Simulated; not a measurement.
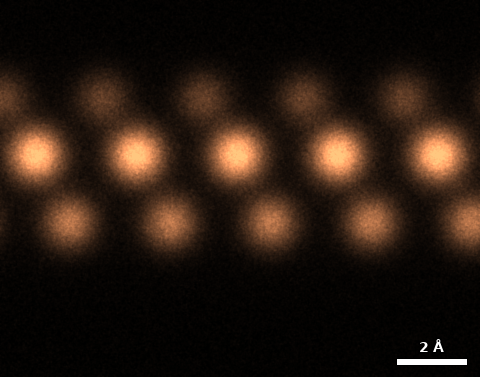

Cross-section of a slab of composition TeWSe, seen along a direction in its plane, the normal pointing up. Simulated incoherent Z contrast: every atom adds Z^1.6 spread by a probe of 1.20 Å full width; channelling and multiple scattering are left out. The probe carries 15 % of its weight in a tail 2.5 times as wide. Shot noise was added. Structure: the end point of a relaxation with DFT, PBE, plane waves, PAW; the starting structure was generated, so it need not be a known form of this composition.

How many atomic planes does the slab have, and what do they hold from top to bottom?

3 planes (atoms within 0.35 Å in height count as one plane):

```
plane  content  depth below the top plane (Å)
    1       Se                            0.0
    2        W                            1.6
    3       Te                            3.6
```

How thick is it, and how does it end on either side?

The outermost planes are 3.6 Å apart. The upper face ends in Se and the lower in Te, so the sequence of planes is different from the two sides.

The PBE relaxation behind this (3 atoms in its input) needed 19 s on one NVIDIA H100 GPU, with 2 threads of AMD EPYC 7R13 (Zen 3). The host was shared with other jobs. The program was a development build.
